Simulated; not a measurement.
# Sr: single-point calculation

The run: single-point calculation of Sr (P6/mmm, 1 atom in the cell). Method and program: DFT, PBE, PAW with the program's default frozen-core files, scalar-relativistic, no spin polarisation.

It belongs to a series of runs on one base structure; here: volume scaled by 0.92, PAW files. Figures and captions count atoms from 1; the log counts them from 0 in places.

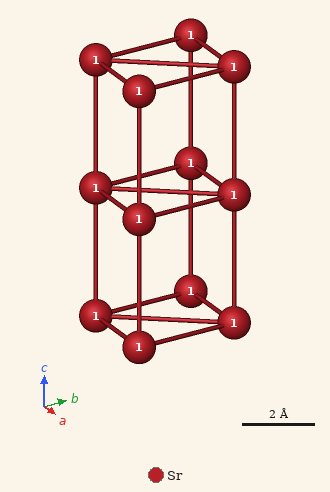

**Figure 1.** The input geometry (ball-and-stick view of the cell of the calculation, repeated 1 × 1 × 2, seen slightly off an axis; atoms are numbered from 1 in the order of the input). An atom can appear more than once, as a periodic image. Near neighbours in the periodic cell (some may lie outside the picture): Sr has 8 Sr at 3.70 to 3.97 Å.

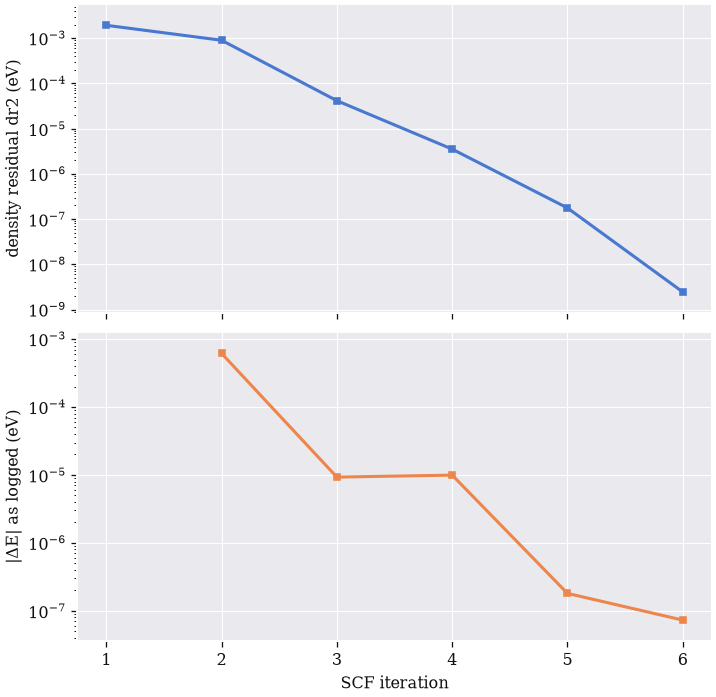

**Figure 2.** Convergence of the self-consistent field: density residual dr2 and size of the energy change against the SCF iteration. The residual falls at every step.

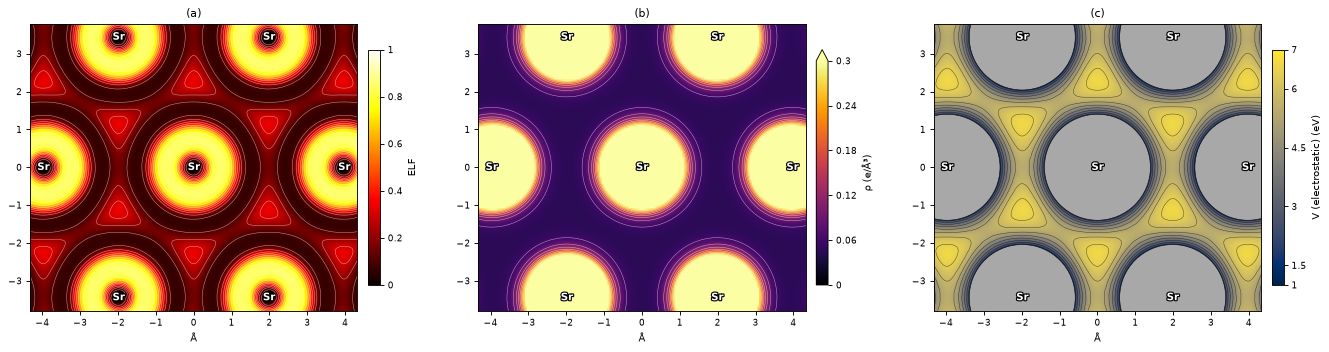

**Figure 3.** (a) ELF; (b) valence pseudo-density; (c) electrostatic potential energy of an electron on the (001) plane of the conventional cell. Grey discs, where drawn, cover atomic cores. Sr–Sr (3.97 Å): ρ is about 0.05 e/Å³ halfway; the ELF is about 0.15 at the midpoint (no shared electron pair). Away from the nuclei the density in this plane falls to 0.04 e/Å³ at its lowest. The strong features right at Sr lie inside the PAW spheres (semicore, d or f shells) and say nothing about bonding. Outside the cores the potential energy rises away from the atoms and is highest about 2.3 Å from the nearest atoms; outside the discs it spans about 5 eV, and its zero is arbitrary. The plotted fields are those of the smooth pseudo-waves, so they aren't physical inside the PAW spheres.

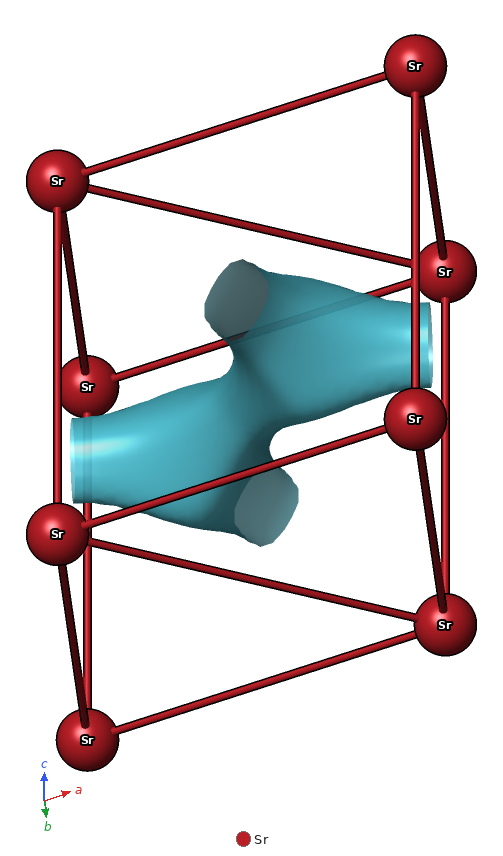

**Figure 4.** Isosurface of the ELF at 0.6 (cyan), seen at an oblique angle. Core shells and regions of very low density are left out. Sticks mark near contacts. The outline is the cell set on symmetry axes. Profiles from the grid: Sr–Sr (3.70 Å): the ELF is about 0.05 at the midpoint (no localised pair between them). Sr–Sr (3.97 Å): the ELF is about 0.15 at the midpoint (no shared electron pair).

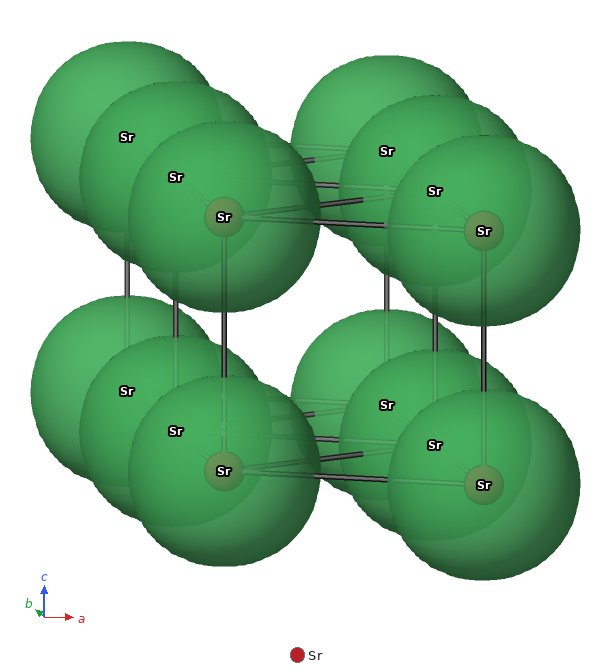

**Figure 5.** Isosurface of the valence charge density (pseudo) at 0.1 e/Å³ (green), seen slightly off an axis. Sticks mark near contacts. The outline is the cell set on symmetry axes. At this value the density breaks into separate islands; it holds about 80 % of the electrons treated as valence (semicore included). It is pinched off along the Sr–Sr (3.70 Å) and Sr–Sr (3.97 Å) contacts. On the grid the lowest density along these lines, outside the cores, is 0.04 e/Å³ (Sr–Sr, 3.70 Å) and 0.05 e/Å³ (Sr–Sr, 3.97 Å).

The input and output of the run follow.

The input
```yaml
crystal:
  lattice:
    - [3.9739386933, 0.0, 0.0]
    - [-1.9869693467, 3.4415318615, 0.0]
    - [0.0, 0.0, 3.7001605894]
  atoms:
    - { symbol: Sr, position: [0.0, 0.0, 0.0] }
kpoints:
  mp_grid: { grid: [11, 11, 10] }
scf:
  occupations: { method: fermi_dirac, width: 0.05 }
hamiltonian:
  xc: pbe
  pseudopotentials: { kind: paw }
output:
  forces: true
  stress: true
  eigenvalues: true
  populations: true
  write_density: true
  write_potential: true
  elf: true
  volumetric_format: npy
```

Command:
```bash
dft run input.yaml --threads 1 --pin off --max-ram 2048MiB --backend cpu --events-out ev --progress --plain --runs-dir out
```

The program's output
```
Engine: dft, aarch64-unknown-linux-gnu
Pseudopotentials: kind: paw
Pseudopotential: Sr, paw, valence charge 10, recommended cutoff 420 eV (normal), Sr.paw
Functional definition: PBE
  parameter kappa = 0.804
  parameter beta = 0.06672455060314922
  exchange = pbe_x(kappa = kappa, mu = beta*pi^2/3)
  correlation = pbe_c(beta = beta)
Crystal: 1 atoms, lattice volume = 50.605 Å³
Basis set: ecut = 420 eV, 997 PW (Γ), exchange–correlation on 54×54×50 points (8 copies of the dense FFT grid, shifted against one another)
Bands: 9, of which v1, the nominal top of the filled ones, is band 5 counted from 1 (4 counted from 0)
Symmetry: 24 space group operations
Space group: P6/mmm (ITA 191), of the structure as read, at distance tolerance 3.7e-5 Å
k-points: 96 of 1210
Non-local potential: Sr, projectors of the file, l = 0: 3, l = 1: 2, l = 2: 2
PAW form: soft (Blöchl's): semilocal exchange-correlation on the pseudo side does not see the compensation charge
PAW one-centre angular grid: Sr, 110 points (default); XC on 64 Gauss nodes
Initial density: superposition of atomic densities (neutral atoms: chi_scale 0, normalization atom), corrected by the library's trained network
Initial wavefunctions: pseudopotential atomic-orbital guess
Functional: x = pbe(κ = 0.804, μ = 0.2195149727645171), c = pbe(β = 0.06672455060314922)
SCF iter   1: F=—  HF=-3543.992393 eV  |F-HF|=—  |Δ(HF+E_count)|=         —  Δρ=1.45e-3  dr2=1.93e-3  ethr=1.77e-3  ⟨swp⟩=7.1  Hψ=7778  notcnv=0
preconditioner: auto → none  [metal: Δε(μ)=0.023 eV  Ē_g=3.430 eV  σ=0.050 eV  W_gap=0.12  n_scr=8 (ndim 8)  ℏωp=7.4 eV  f_vac=0.000  D(μ)=0.74/eV (n_scr^D=0)  sad-step TF]
SCF iter   2: F=—  HF=-3543.993009 eV  |F-HF|=—  |Δ(HF+E_count)|=   6.16e-4  Δρ=9.35e-4  dr2=9.00e-4  ethr=1.93e-5  ⟨swp⟩=2.3  Hψ=2055  notcnv=0
SCF iter   3: F=—  HF=-3543.993018 eV  |F-HF|=—  |Δ(HF+E_count)|=   9.29e-6  Δρ=2.63e-4  dr2=4.15e-5  ethr=9.00e-6  ⟨swp⟩=1.1  Hψ=877  notcnv=0
SCF iter   4: F=—  HF=-3543.993008 eV  |F-HF|=—  |Δ(HF+E_count)|=   9.93e-6  Δρ=1.26e-4  dr2=3.52e-6  ethr=4.15e-7  ⟨swp⟩=2.4  Hψ=1227  notcnv=0
SCF iter   5: F=—  HF=-3543.993008 eV  |F-HF|=—  |Δ(HF+E_count)|=   1.80e-7  Δρ=2.26e-5  dr2=1.76e-7  ethr=3.52e-8  ⟨swp⟩=2.8  Hψ=1359  notcnv=0
SCF iter   6: F=-3543.993008 eV  HF=-3543.993008 eV  |F-HF|=1.07e-10  |Δ(HF+E_count)|=   7.28e-8  Δρ=2.98e-6  dr2=2.44e-9  ethr=1.00e-9  ⟨swp⟩=11.1  Hψ=6988  notcnv=0
SCF 1 converged in 6 iterations: F = -3543.993008 eV  dr2 = 2.44e-9
  greatest PAW one-centre occupation: 0.988 electrons in one spin orbital (limit 2), on the Sr atom at site 0 (counted from 0), in its partial waves of l = 0
SCF converged after 6 iterations
Free energy (F): -3543.993008 eV
Harris-Foulkes:  -3543.993008 eV  (|F-HF|=1.07e-10)
Internal energy: -3543.986332 eV  (E = F + TS)
E sigma→0 (E₀):  -3543.989670 eV
Entropy (-TS):   -0.006676 eV (-6.676 meV/atom)
Fermi energy:    5.570132 eV
--- Per-component energies (eV) ---
  E_band       = -130.663793
  E_kinetic    = 242.406993
  E_local      = -756.508071  (includes V_loc(G=0)·N_el)
  E_nonlocal   = 202.693296
  E_hartree    = 190.606770
  E_xc         = -171.643852
  E_vxc        = -159.822027  (∫ρ·V_xc dr)
  E_paw        = -2694.702232  (= ΣΔE_a)
  E_vpaw       = -40.647199  (= ΣTr[D̂ρ^β])
  E_aug_tail   = -0.000001  (compensation charges beyond the density's cutoff)
  E_ewald      = -556.839236
  E_smearing   = -0.006676  (= −TS)
  E_closure    = -0.000000  (closes the sum)
  Σ components = -3543.993008   (vs F -3543.993008, Δ=0.00e0)
--- Forces (eV/Å), atoms counted from 1 ---
  atom   1  Sr    -0.00000000    -0.00000000     0.00000000
  max |Σ_I F_I| component: 1.23e-32 eV/Å
--- Stress (GPa, compression-positive) ---
        0.929121      -0.000000      -0.000000
       -0.000000       0.929121      -0.000000
       -0.000000      -0.000000       0.928647
  P = ⅓ Tr σ = 0.9290 GPa (9.290 kbar)
--- Band table (eV; the first three rows and the last of 96) ---
  k-point 0: bands = ["-30.9660", "-12.8194", "-12.8194", "-12.7736", "1.9421", "6.3665", "8.0195", "8.0195", "11.0641"]
  k-point 1: bands = ["-30.9632", "-12.8160", "-12.8160", "-12.8136", "2.0849", "6.4403", "8.0667", "8.0667", "10.7702"]
  k-point 2: bands = ["-30.9559", "-12.9167", "-12.8070", "-12.8070", "2.4896", "6.5531", "8.1962", "8.1962", "10.1658"]
  k-point 95: bands = ["-30.9101", "-13.1138", "-13.0119", "-12.9556", "5.6849", "6.3012", "7.1727", "7.6322", "10.1173"]
--- Löwdin populations: 1 site ---
  site symbol       q [e]
     0     Sr      9.3756
  spilling = 0.062440 (of n_electrons = 10.000000)
```

File populations.tsv
```
# site	symbol	l	j	q
# orbitals = lowdin
# n_electrons = 10.000000
# spilling = 0.062440
0	Sr	0_4S	-	1.987804
0	Sr	0_5S	-	1.392114
0	Sr	1_4P	-	5.995682
```

File rho_z.tsv
```
# z_ang	rho[e/angstrom^3]
# format = dft-planar-average/11
# lattice	3.973938693	0.000000000	0.000000000
# lattice	-1.986969347	3.441531861	0.000000000
# lattice	0.000000000	0.000000000	3.700160589
# sites	1
# site	38	0.000000000	0.000000000	0.000000000
0.000000	4.722369e-1
0.148006	4.665362e-1
0.296013	4.388838e-1
0.444019	3.756800e-1
0.592026	2.857864e-1
0.740032	1.961711e-1
0.888039	1.282962e-1
1.036045	8.653508e-2
1.184051	6.426366e-2
1.332058	5.329964e-2
1.480064	4.807691e-2
1.628071	4.569064e-2
1.776077	4.477282e-2
1.924084	4.477282e-2
2.072090	4.569064e-2
2.220096	4.807691e-2
2.368103	5.329964e-2
2.516109	6.426366e-2
2.664116	8.653508e-2
2.812122	1.282962e-1
2.960128	1.961711e-1
3.108135	2.857864e-1
3.256141	3.756800e-1
3.404148	4.388838e-1
3.552154	4.665362e-1
```

File v_z.tsv
```
# z_ang	v_es[eV]	v_tot[eV]
# format = dft-planar-average/11
# xc	pbe
# density_cutoff_ev	1680
# datasets	Sr=:simpson_from_first_knot:soft
# lattice	3.973938693	0.000000000	0.000000000
# lattice	-1.986969347	3.441531861	0.000000000
# lattice	0.000000000	0.000000000	3.700160589
# sites	1
# site	38	0.000000000	0.000000000	0.000000000
0.000000	-1.201259e1	-2.223969e1
0.148006	-1.106426e1	-2.116306e1
0.296013	-8.468167e0	-1.820647e1
0.444019	-4.914783e0	-1.413116e1
0.592026	-1.316482e0	-9.925998e0
0.740032	1.580614e0	-6.390767e0
0.888039	3.558219e0	-3.787272e0
1.036045	4.896009e0	-1.921428e0
1.184051	5.916672e0	-5.264351e-1
1.332058	6.690881e0	4.772552e-1
1.480064	7.241327e0	1.126870e0
1.628071	7.601008e0	1.465499e0
1.776077	7.778638e0	1.626747e0
1.924084	7.778638e0	1.626747e0
2.072090	7.601008e0	1.465499e0
2.220096	7.241327e0	1.126870e0
2.368103	6.690881e0	4.772552e-1
2.516109	5.916672e0	-5.264351e-1
2.664116	4.896009e0	-1.921428e0
2.812122	3.558219e0	-3.787272e0
2.960128	1.580614e0	-6.390767e0
3.108135	-1.316482e0	-9.925998e0
3.256141	-4.914783e0	-1.413116e1
3.404148	-8.468167e0	-1.820647e1
3.552154	-1.106426e1	-2.116306e1
```

Summary

```tsv
quantity	value
outcome	converged
space group (tolerance 0.01 Å)	P6/mmm (191)
electrons treated	10
free energy	−3543.9930 eV
Fermi energy	5.570 eV
pressure	0.93 GPa
largest force (length of the vector)	under 0.001 eV/Å
hardware	1 thread of Arm Neoverse V1, 24 GiB of memory available, shared host
wall time	3.4 s
peak memory	0.3 GiB
```
